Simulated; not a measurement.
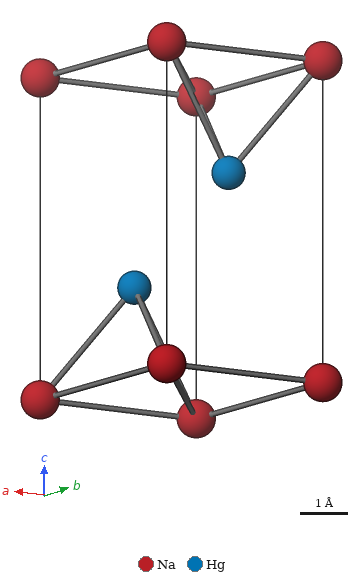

Normal modes of a crystal of NaHg2 (a generated structure), space group P-3m1 (No. 164), at the zone centre. The picture is a ball-and-stick view of the cell of the calculation, seen from a free direction.

Method: DFT PBE, scalar-relativistic, plane waves, PAW.

Input
```yaml
crystal:
  lattice:
    - [3.5845085712, 2.92e-08, 0.0]
    - [-1.7922543109, 3.1042754681, 0.0]
    - [0.0, 0.0, 7.3915431453]
  atoms:
    - { symbol: Na, position: [0.0, 0.0, 0.0] }
    - { symbol: Hg, position: [0.3333333333, 0.6666666667, 0.6694090814] }
    - { symbol: Hg, position: [0.6666666667, 0.3333333333, 0.3305909186] }
basis:
  ecutwfc: 420
kpoints:
  mp_grid: { grid: [18, 18, 6] }
hamiltonian:
  xc: pbe
scf:
  occupations: { method: fermi_dirac, width: 0.15 }
output:
  eigenvalues: true
phonons:
  method: dfpt
  eigenvectors: true
  qmesh: [2, 2, 1]
  temperatures: { t_max: 1000, t_step: 100 }
  qpath:
    path:
      - [[0.0, 0.0, 0.0], [0.5, 0.0, 0.0], [0.33333333, 0.33333333, 0.0], [0.0, 0.0, 0.0], [0.0, 0.0, 0.5], [0.5, 0.0, 0.5], [0.33333333, 0.33333333, 0.5], [0.0, 0.0, 0.5]]
      - [[0.5, 0.0, 0.5], [0.5, 0.0, 0.0]]
      - [[0.33333333, 0.33333333, 0.5], [0.33333333, 0.33333333, 0.0]]
    npoints: 8
```

Command:
```bash
dft run input.yaml --threads 1 --pin off --max-ram 3072MiB --backend cpu --events-out ev --progress --plain --runs-dir out
```

The frequencies depend somewhat on the k-mesh and the smearing.

Q: Which optical modes does it have, at what frequencies, and is it stable there?

A: The calculation's cell holds 3 atoms, so there are 6 optical modes, in 4 levels. The optical modes span E_g + A₁g + E_u + A₂u. No level is unstable.

```json
{"level": "1", "symmetry": "E_g", "frequency (cm⁻¹)": "24", "activity": "Raman-active"}
{"level": "2", "symmetry": "A₁g", "frequency (cm⁻¹)": "64", "activity": "Raman-active"}
{"level": "3", "symmetry": "E_u", "frequency (cm⁻¹)": "84", "activity": "infrared-active"}
{"level": "4", "symmetry": "A₂u", "frequency (cm⁻¹)": "151", "activity": "infrared-active"}
```

The crystal is a metal, so free carriers screen the infrared response.

The modes drawn as arrows (one member of each degenerate set):

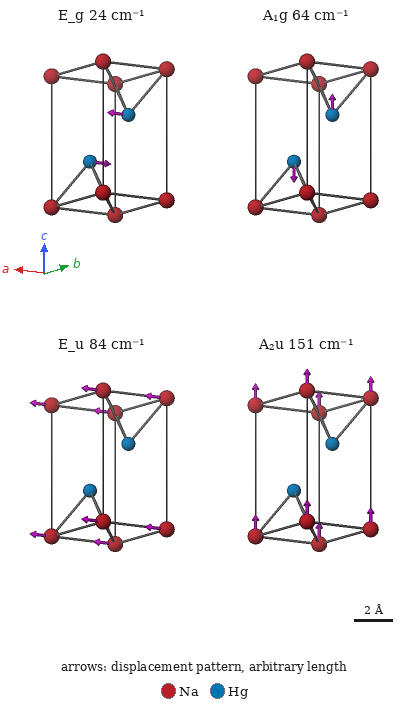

The PBE phonon run behind this took 28 min of wall time on one thread of Arm Neoverse V2, with a peak memory of 2.2 GiB. The host was shared, and the program was a development build.
